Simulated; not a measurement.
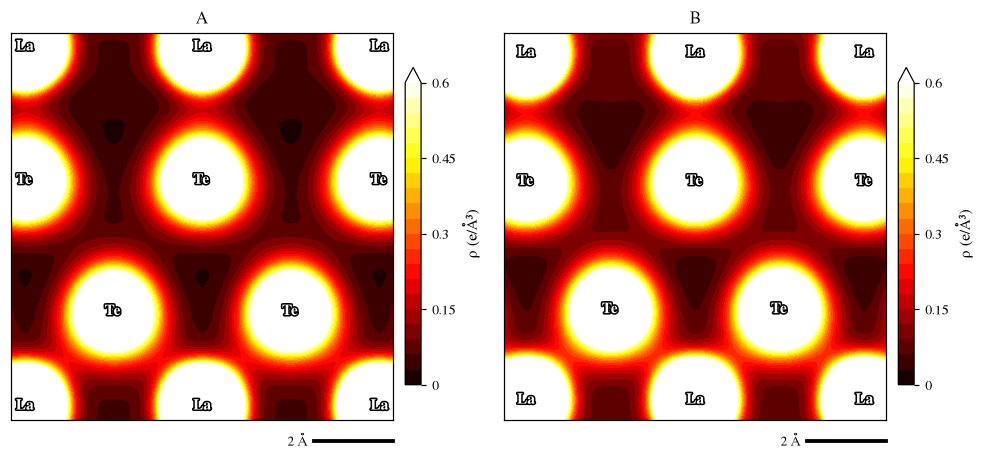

La2Te3. The valence pseudo-density of two cells that differ in size and shape, on the (010) plane of each (indices in the axes of the calculation cell), at one length scale and on one colour scale: A has 36.2 Å³ an atom and B 31.9.

Method: DFT PBE, scalar-relativistic, plane waves, PAW.

The larger cell:

```yaml
crystal:
  lattice:
    - [4.47029, 0.00000, 0.00000]
    - [0.00000, 4.47029, 0.00000]
    - [0.00000, 0.00000, 9.05587]
  atoms:
    - { symbol: La, position: [0.50000, 0.00000, 0.26306] }
    - { symbol: La, position: [0.00000, 0.50000, 0.73694] }
    - { symbol: Te, position: [0.00000, 0.50000, 0.36519] }
    - { symbol: Te, position: [0.50000, 0.00000, 0.63481] }
    - { symbol: Te, position: [0.50000, 0.50000, 0.00000] }
```

The smaller cell: a = 4.265 Å, b = 4.265 Å, c = 8.756 Å, α = 90.00°, β = 90.00°, γ = 90.00°.

### What does the compression do to the bonding and the properties?

From the larger cell to the smaller, La–Te goes from 3.27 to 3.12 Å, and the density at its midpoint from 0.22 to 0.26 e/Å³; the pressure goes from 0.0 to 8 GPa.

Wall times with 5 atoms in the input: PBE fixed-volume relaxation, 69 s; PBE cell relaxation, 79 s. They ran on one thread of Intel Xeon 6975P-C (Granite Rapids). The times give a sense of scale, and aren't a controlled comparison. The hosts were shared, and the program was a development build.
